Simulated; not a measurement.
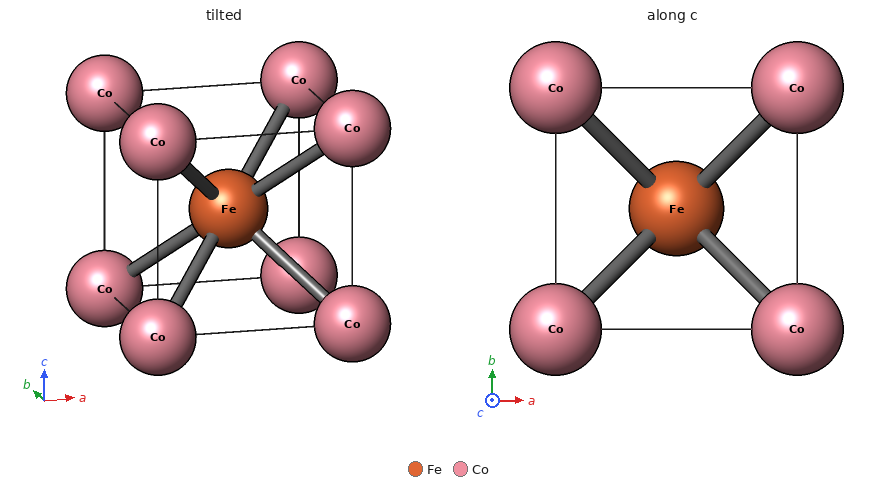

Ball-and-stick representation of a periodic structure, projected slightly off an axis and along the c axis. Atoms at the boundary of the conventional unit cell (the box) are drawn once for each face, edge or corner they touch. Cell: a = 2.84 Å, b = 2.84 Å, c = 2.84 Å, α = 90.00°, β = 90.00°, γ = 90.00°.

Origin of the cell: a structure type filled with these elements by a generator (whether the compound takes this form wasn't checked). Earlier steps of the study may have refined or changed the cell and positions. It was run through an electronic-structure code as a DFT input.

**State composition, symmetry and coordination.**

The material is FeCo. It takes space group Pm-3m (No. 221) on a primitive cubic lattice. Prototype: caesium chloride (CsCl, B2) type. One cell contains 1 Fe, 1 Co, 2 atoms in all. Fe bonds to eight Co in a cubic arrangement at about 2.5 Å. Co is coordinated by eight Fe in a cubic arrangement at about 2.5 Å. Some metal-metal contacts may not be counted. The bonds build a three-dimensional framework.

Calculation details: DFT PBE, scalar-relativistic, plane waves, PAW; a basis cut at 420 eV, k-point mesh 20×20×20, Gaussian smearing of 0.1 eV, collinear spins.

**Which atoms carry magnetic moments in this run, and how do they order?**

The state reached is ferromagnetic. Sizes: Fe 2.8 μB and Co 1.8 μB; net moment 4.5 μB in the run's cell of 2 atoms.

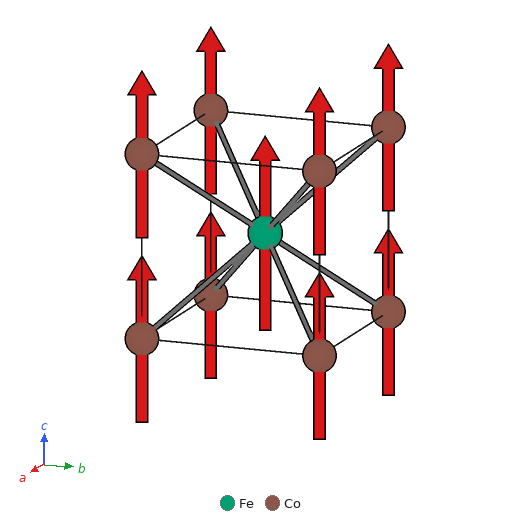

Site moments above 0.25 μB as arrows, small induced ones on non-metal atoms left out (red along the largest or up, blue against, purple across). The run's cell of 2 atoms is drawn.

**Does it come out as a metal, or with a gap?**

No gap: in this calculation bands cross the Fermi level.

**List the Bader charges.**

Fe +0.20 e; Co -0.20 e.

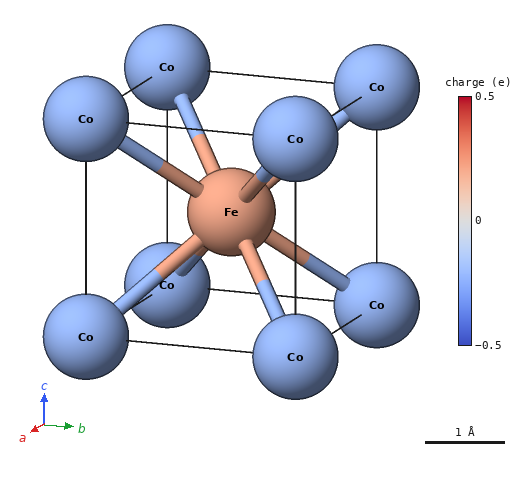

The atoms coloured by those charges. The run's cell of 2 atoms is drawn.

**Can this geometry be taken as optimised?**

Yes. All forces vanish to within 0.01 eV/Å. The pressure is 0.0 GPa, close to zero.

Time and hardware: the run behind this (2 atoms in its input, 2 SCF iterations) needed 29 s (wall time) on one thread of Intel Xeon 6975P-C (Granite Rapids), with a peak memory of 0.56 GiB. Launch command: `dft run input.yaml --threads 1 --pin off --max-ram 2560MiB --backend cpu --events-out ev --progress --plain --runs-dir out`. The host was shared with other jobs. The program was a development build.
